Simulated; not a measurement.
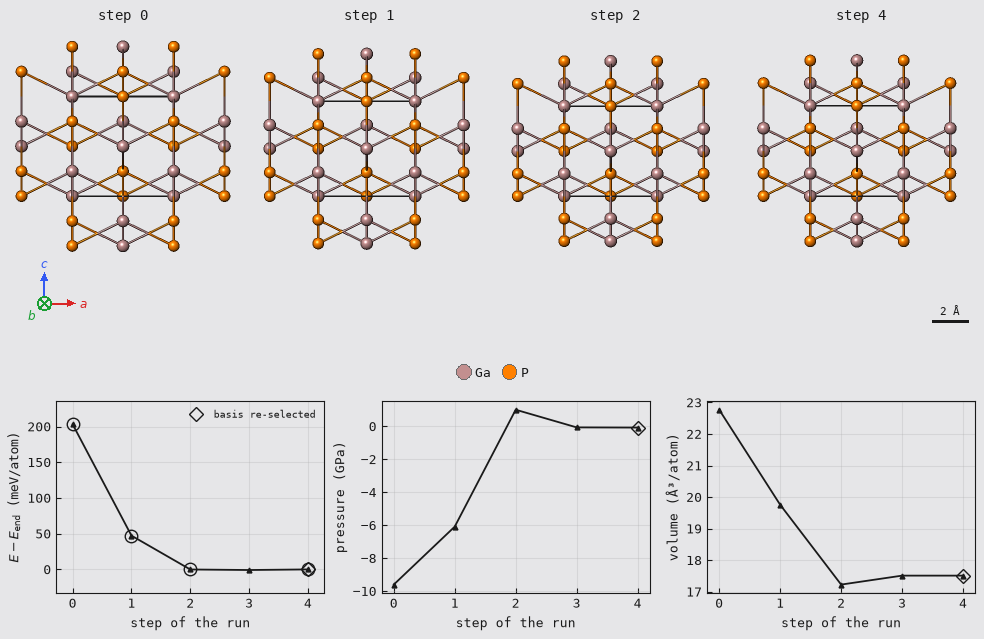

Frames of a relaxation of crystalline GaP (a generated structure, set up in I4_1/amd) (coarse preliminary run), marked on the history of the run. A ball-and-stick model of the conventional cell (2 times the calculation's cell), seen along the b axis. Lengths and directions refer to the drawn axes.

Method: DFT PBE, scalar-relativistic, plane waves, PAW.

Input
```yaml
crystal:
  lattice:
    - [-2.85198762, 2.85198762, 2.79944159]
    - [2.85198762, -2.85198762, 2.79944159]
    - [2.85198762, 2.85198762, -2.79944159]
  atoms:
    - { symbol: Ga, position: [0.75, 0.25, 0.5] }
    - { symbol: Ga, position: [0.0, 0.0, 0.0] }
    - { symbol: P, position: [0.5, 0.5, 0.0] }
    - { symbol: P, position: [0.25, 0.75, 0.5] }
basis:
  ecutwfc: 420
kpoints:
  mp_grid: { grid: [4, 4, 4] }
hamiltonian:
  xc: pbe
scf:
  occupations: { method: gaussian, width: 0.1 }
  lower_state_search: "off"
output:
  forces: true
  stress: true
  eigenvalues: true
relax:
  adjacent_minimum: "off"
  f_tol: 0.04
  max_steps: 70
  cell: { stress_tol: 0.4 }
```

Command:
```bash
dft run input.yaml --threads 1 --pin off --max-ram 2560MiB --backend cpu --events-out ev --progress --plain --runs-dir out
```

> What happens along the run?

No atom moves by more than 0.005 Å relative to the cell. The drawn cell changes as follows: a = b 5.704 → 5.251 Å (−7.9 %), c 5.599 → 5.081 Å (−9.2 %); the volume changes by −23.1 %. Among the contacts that change: Ga1–P3 3.177 → 2.917 Å, Ga1–P4 2.799 → 2.541 Å. The space group stays I4_1/amd (No. 141). Over 3 accepted moves (4 points after the start) the energy falls by 203 meV per atom. All forces vanish by symmetry, so only the cell relaxes. Pressure: −9.60 GPa at the start and −0.07 GPa at the end. The SCF was repeated once at an unchanged geometry on a basis and grid sized afresh for the cell, which shifted the energy by 0.8 meV per atom at most. Energy changes below include the shifts from bases selected anew. From step 0 to 1: volume −13.2 %, energy −156 meV per atom. From step 1 to 2: volume −12.8 %, energy −47.4 meV per atom. From step 2 to 4: volume +1.6 %, energy +0.1 meV per atom.

Run time: the PBE cell relaxation behind this (4 atoms in its input) took 20 s on one thread of AMD EPYC (Zen 3), with a peak memory of 0.38 GiB. The host was shared, and the program was a development build.
